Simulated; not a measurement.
KI (4 atoms in the cell), run with an electronic-structure code.

```
crystal:
  lattice:
    - [6.0888820102, 0.0, 0.0]
    - [-3.0444410051, 5.2731265014, 0.0]
    - [0.0, 0.0, 7.1196570644]
  atoms:
    - { symbol: K, position: [0.3333333333, 0.6666666667, 0.936567465] }
    - { symbol: K, position: [0.6666666667, 0.3333333333, 0.436567465] }
    - { symbol: I, position: [0.3333333333, 0.6666666667, 0.436567465] }
    - { symbol: I, position: [0.6666666667, 0.3333333333, 0.936567465] }
basis:
  ecutwfc: 500
kpoints:
  mp_grid: { grid: [1, 1, 1] }
hamiltonian:
  xc: r2scan
scf:
  occupations: { method: gaussian, width: 0.02 }
  max_iter: 100
output:
  forces: true
  eigenvalues: true
  stress: true
```

Launched with:
```bash
dft run input.yaml --threads 1 --pin off --max-ram 2048MiB --backend cpu --events-out ev --progress --plain --runs-dir out
```

### How does the iteration go?

Converged, in 7 iterations. The residual falls at every step. The input holds a fault (one k-point for a small cell). The SCF closed all the same, which doesn't make the results meaningful for the real system.

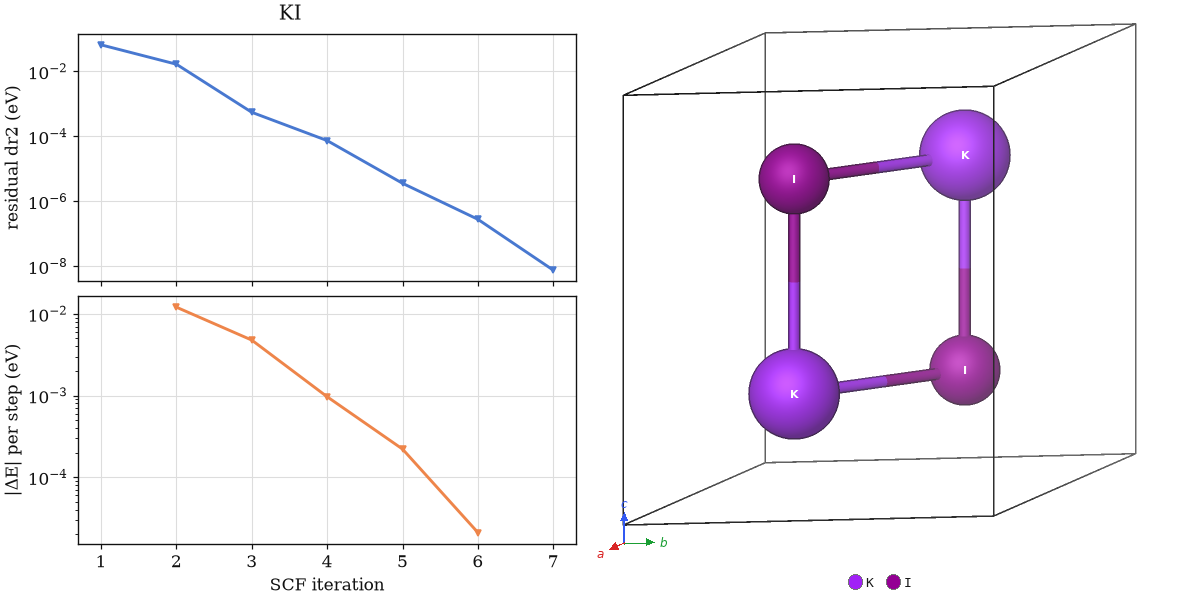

Beside the plot: the structure in its conventional cell.

SCF iterations of a calculation: density residual dr2, step-to-step change of the Harris–Foulkes energy. Energy differences below 3 × 10⁻⁶ eV aren't drawn. The starting density is a sum of atomic densities corrected by a trained network.

Cost: the run behind this (4 atoms in its input) needed 3 s (wall time) on one thread of Intel Xeon 6975P-C (Granite Rapids), with a peak memory of 0.83 GiB. The host was shared, so the time is rough. The program was a development build.
